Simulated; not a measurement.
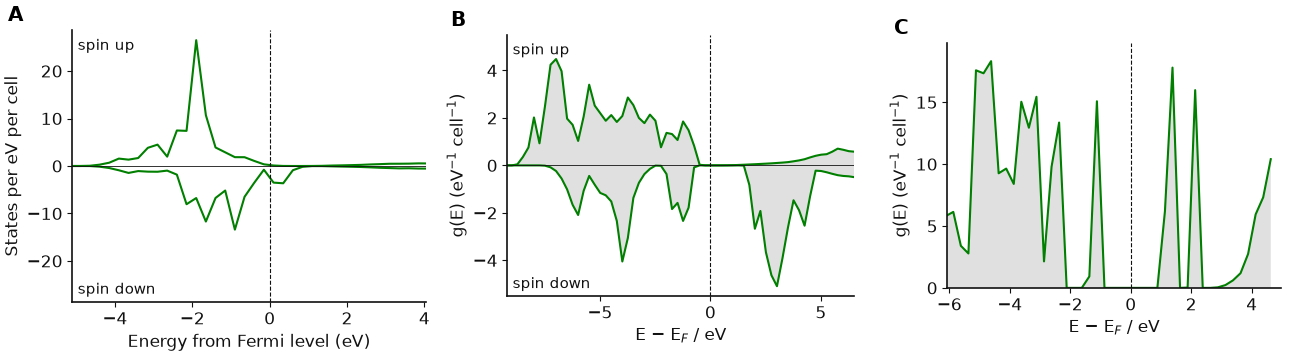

Three computed total densities of states (energies from the Fermi level, put mid-gap where there is a gap).

Match each plot to its system.
1. CsMnCl₃, space group P6_3/mmc (No. 194), 10 atoms in the cell, a structure borrowed from another compound; PBE, the program
2. YbN, space group Fm-3m, 4 atoms in the cell, a structure borrowed from another compound; r2SCAN, the program
3. FeO, space group Fm-3m (No. 225), 4 atoms in the cell, a structure borrowed from another compound; LDA+U, the program

Answer. A is 2 (YbN: metal, 4 atoms in the cell); B is 3 (FeO: gap 1.0 eV, 4 atoms in the cell); C is 1 (CsMnCl₃: gap 2.1 eV, 10 atoms in the cell).

Cost: 3 timed runs behind this (inputs of 4 to 10 atoms) took 44 s to 3.7 min of wall time each, on 1 to 2 threads (processor not recorded). The program was a development build.
